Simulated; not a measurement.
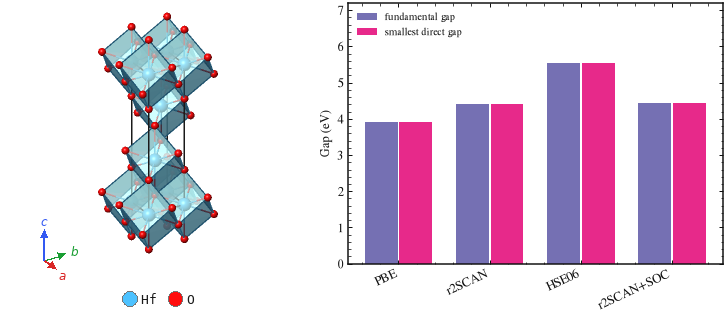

Gaps of HfO2, space group R-3m (No. 166), 3 atoms in the cell, fluorite type, epitaxial (111) strain −4.0%, at several levels of theory on one cell (plane waves and PAW; edges over the mesh and the special points).

### How does the gap depend on the level, and does its kind change?

In rising order: PBE 3.91 eV, r2SCAN 4.42 eV, r2SCAN+SOC 4.42 eV and HSE06 5.53 eV. It is direct at every level.

Cost: 4 timed runs behind this needed 1.4 to 32 s of wall time each, on 2 threads of AMD EPYC 7R13 (Zen 3), plus one NVIDIA H100 GPU for 2 of the runs. Shared hosts; development build.
